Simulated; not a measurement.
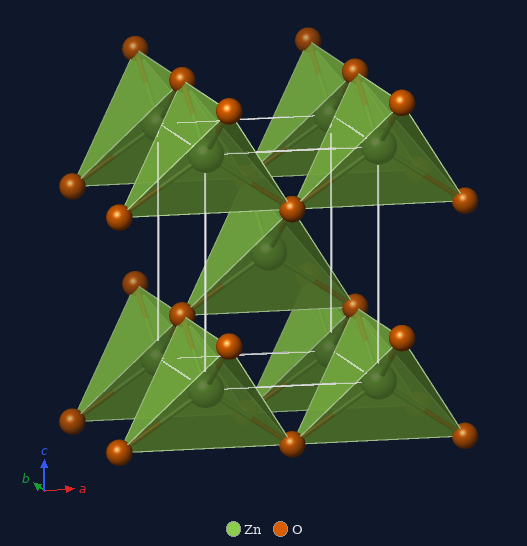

We look at a polyhedral model of the crystal slightly off an axis. Lines trace the edges of the conventional unit cell. A few atoms beyond the faces are included.

ZnO, space group I-4m2 (No. 119), a = 3.410 Å, b = 3.410 Å, c = 4.553 Å, α = 90.00°, β = 90.00°, γ = 90.00°. Its origin is a structure type filled with these elements by a generator (whether the compound takes this form wasn't checked). The cell was then strained or its atoms displaced on purpose. It was run through an electronic-structure code as a DFT input.

This one geometry was computed with an electronic-structure code (DFT, plane waves, PAW) at three levels of theory: r2SCAN, PBE and HSE06. It was relaxed with r2SCAN and then strained.

**Which level gives the highest pressure at this volume, and what does that say about its equilibrium volume?**

Highest: PBE (-8.1 GPa), which points to the largest equilibrium volume. Lowest, with the smallest volume: r2SCAN (-13.6 GPa). Levels within 0.5 GPa of each other can't be told apart.

**How does the band gap change with the level of theory?**

PBE: a gap of 0.45 eV, direct; r2SCAN: a gap of 0.87 eV, direct; HSE06: a gap of 2.06 eV, direct.

**Collect the results in a table.**

| level | cutoff (eV) | k-mesh of the run's cell | gap (eV) | pressure (GPa) |
| --- | --- | --- | --- | --- |
| r2SCAN | 500 | 10×10×10 | 0.87 | -13.6 |
| PBE | 420 | 10×10×10 | 0.45 | -8.1 |
| HSE06 | 420 | 6×6×6 | 2.06 | -12.1 |

Gaps are taken on the k-mesh, the band path or extra points of each run.

Wall-clock times with 2 atoms in the input: PBE single point, 1.4 s; r2SCAN single point, 2.7 s; HSE06 single point, 20 s. They ran on 4 threads (processor not recorded). The times give a sense of scale, and aren't a controlled comparison. The program was a development build.
